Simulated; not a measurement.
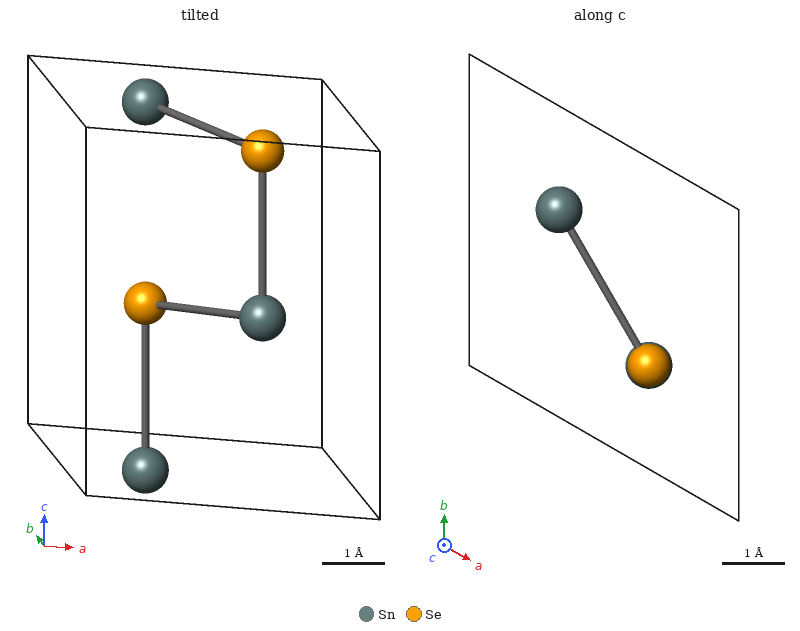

The crystal in a ball-and-stick representation, seen slightly off an axis and along the c axis. The parallelepiped is the conventional unit cell.

SnSe, space group P6_3mc (No. 186), a = 5.075 Å, b = 5.075 Å, c = 6.174 Å, α = 90.00°, β = 90.00°, γ = 120.00°. The starting point was a structure type filled with these elements by a generator (whether the compound takes this form wasn't checked). Earlier steps of the study, as a rule a relaxation of our own, may have changed the cell and positions, so they can lie some per cent off the listed ones. A calculation with the program used it as input.

This one geometry was computed with an electronic-structure code (DFT, plane waves, PAW) at four levels of theory: r2SCAN, PBE, LDA and PBE with spin-orbit coupling. It was relaxed beforehand with r2SCAN.

**Which level gives the highest pressure at this volume, and what does that say about its equilibrium volume?**

Highest: PBE (0.9 GPa) and PBE with spin-orbit coupling (0.8 GPa), which points to the largest equilibrium volume. Lowest, with the smallest volume: LDA (-2.3 GPa). Levels within 0.5 GPa of each other can't be told apart.

**How does the band gap change with the level of theory?**

PBE with spin-orbit coupling: a gap of 0.71 eV, direct; LDA: a gap of 0.84 eV, indirect, though the smallest direct gap is only 6 meV larger; PBE: a gap of 0.88 eV, indirect, though the smallest direct gap is only 1 meV larger; r2SCAN: a gap of 1.00 eV, indirect.

**Collect the results in a table.**

| level | cutoff (eV) | k-mesh of the run's cell | gap (eV) | pressure (GPa) |
| --- | --- | --- | --- | --- |
| r2SCAN | 500 | 6×6×4 | 1.00 | 0.0 |
| PBE | 420 | 6×6×4 | 0.88 | 0.9 |
| LDA | 420 | 6×6×4 | 0.84 | -2.3 |
| PBE with spin-orbit coupling | 420 | 6×6×4 | 0.71 | 0.8 |

Gaps are taken on the k-mesh, the band path or extra points of each run.

Timing: 4 timed runs behind this (inputs of 4 atoms) took 7.4 to 51 s of wall time each, on 2 threads of Arm Neoverse V1. Among them: LDA single point, 7.4 s; r2SCAN single point, 15 s; PBE band structure, 16 s. Launch command: `dft run input.yaml --threads 2 --pin off --max-ram 2211MiB --backend cpu --events-out ev --progress --plain --runs-dir out`. This isn't a like-for-like benchmark. The hosts were shared, and the program was a development build.
